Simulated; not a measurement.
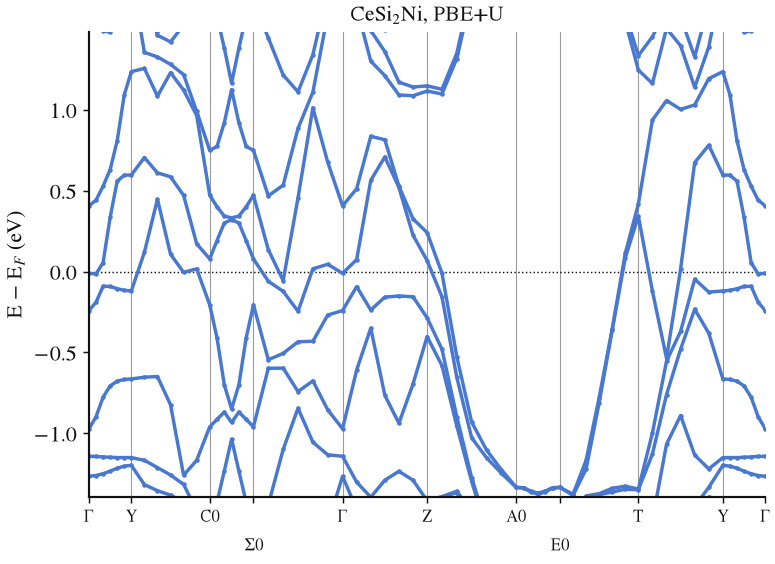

Describe the figure.

Band structure of CeSi2Ni, space group Cmcm (No. 63), 8 atoms in the cell, a structure borrowed from another compound. DFT with PBE, PAW plane waves, U = 5.71 eV, J = 0.64 eV on Ce f; U = 4.23 eV, J = 0.66 eV on Ni d, spin-polarised, 5×5×5 k mesh, 420 eV cutoff, Fermi-Dirac smearing of 0.1 eV. Energies are counted from the Fermi level. The path runs straight from each named point to the next. The path has few k points, so lines between them are rough.

A metal: bands cross the Fermi level along this path.

The run may have settled in a state above the lowest, so this need not be the ground state. The structure was built from a prototype or by substitution, so it need not be a known phase. Some starting moments didn't survive the run.

The run behind this (8 atoms in its input) took 11 min of wall time on one thread (processor not recorded). The program was a development build.
